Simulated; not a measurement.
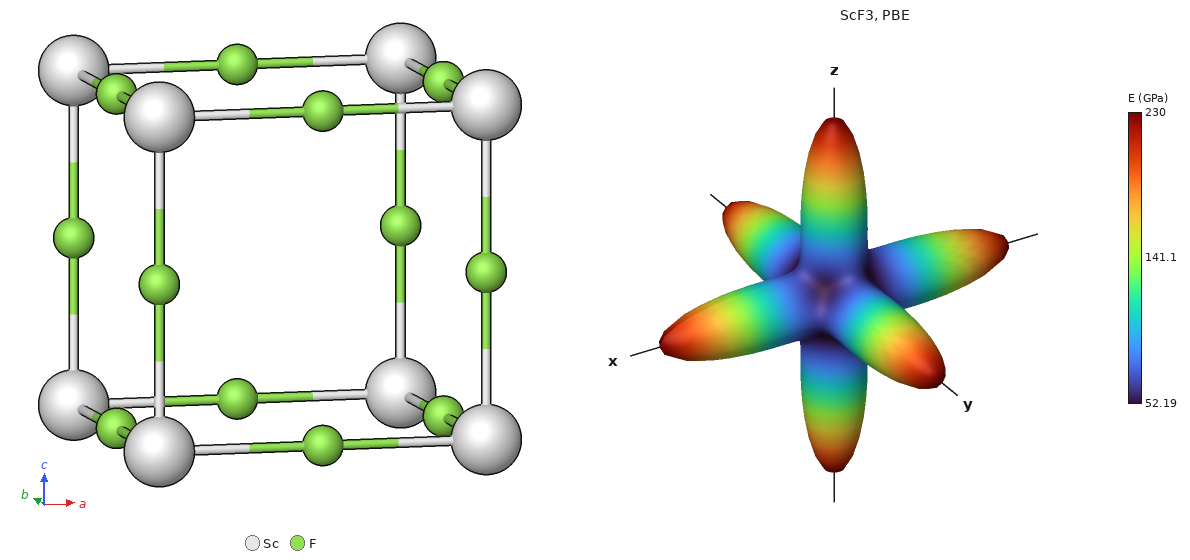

Method: elastic stress-strain coefficients at zero temperature from small strains of the given cell, Voigt order xx yy zz yz xz xy, Cartesian axes of the cell vectors; plane waves with PAW datasets, Γ-centred k mesh. Level: PBE, no spin polarisation.

- wave cutoff: 420 eV
- k mesh: 6×6×6
- occupations: fixed
- ions: relaxed
- strain amplitude: 0.002

The given structure:
```xyz
4
Lattice="4.0629 0.0000 0.0000 0.0000 4.0629 0.0000 0.0000 0.0000 4.0629" Properties=species:S:1:pos:R:3 pbc="T T T"
Sc    0.0000    0.0000    0.0000
F     0.0000    0.0000    2.0315
F     2.0315    0.0000    0.0000
F     0.0000    2.0315    0.0000
```

Young's modulus as a surface whose radius and colour give its value in each direction for ScF₃, space group Pm-3m (No. 221) (cell built by us, not taken from a database). The cell is drawn beside the plot.

Over all directions E runs from 52 to 230 GPa, a ratio of 4.4, a strong anisotropy. E is 230 GPa along x, y and z alike, and 52 GPa along the body diagonal x + y + z. The Hill averages are K = 90 GPa and G = 41 GPa, Poisson's ratio 0.30; K/G = 2.19.

The PBE elastic-constant run behind this (4 atoms in its input) took 36 s of wall time on one thread of Arm Neoverse N1, with a peak memory of 0.36 GiB. The command was `dft run input.yaml --threads 1 --pin off --max-ram 2560MiB --backend cpu --events-out ev --progress --plain --runs-dir out`. The host was shared, and the program was a development build.
